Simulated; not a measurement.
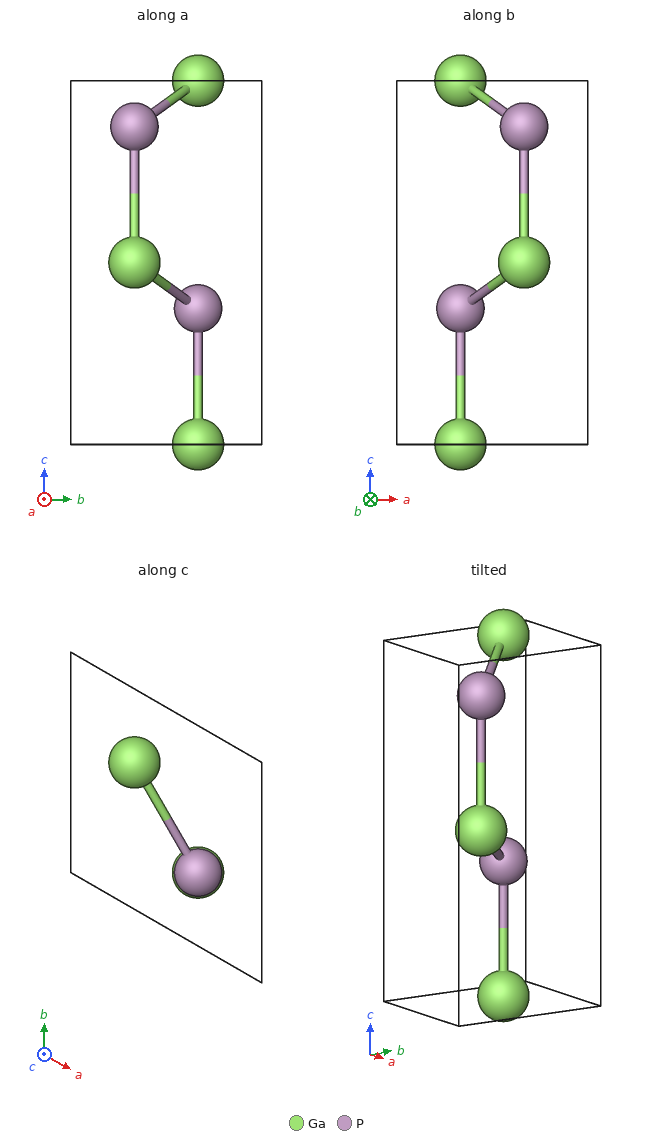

The figure gives a ball-and-stick picture of the atoms, viewed along the a axis, along the b axis, along the c axis and slightly off an axis. Lines trace the edges of the conventional unit cell.

Lattice parameters: a = 3.8308 Å, b = 3.8308 Å, c = 6.3209 Å, α = 90.000°, β = 90.000°, γ = 120.000°.

> Convert the drawing into a CIF in P1 with every atom of the cell.

```cif
data_structure
_symmetry_space_group_name_H-M 'P 1'
_symmetry_Int_Tables_number 1
_cell_length_a 3.8308
_cell_length_b 3.8308
_cell_length_c 6.3209
_cell_angle_alpha 90.000
_cell_angle_beta 90.000
_cell_angle_gamma 120.000
_cell_volume 80.33
loop_
_atom_site_label
_atom_site_type_symbol
_atom_site_fract_x
_atom_site_fract_y
_atom_site_fract_z
_atom_site_occupancy
Ga1 Ga 0.3333 0.6667 0.0007 1
Ga2 Ga 0.6667 0.3333 0.5007 1
P1 P 0.3333 0.6667 0.3743 1
P2 P 0.6667 0.3333 0.8743 1
```

It derives from a structure type filled with these elements by a generator (whether the compound takes this form wasn't checked). Earlier steps of the study may have refined or changed the cell and positions. The program was used for an electronic-structure calculation on it.

Run time: the r2SCAN+rVV10 single point behind this (4 atoms in its input) took 11 s on 2 threads of AMD EPYC 7R13 (Zen 3), with a peak memory of 0.73 GiB. Command: `dft run input.yaml --threads 2 --pin off --max-ram 18432MiB --backend cpu --events-out ev --progress --plain --runs-dir out`. The host was shared, and the program was a development build.
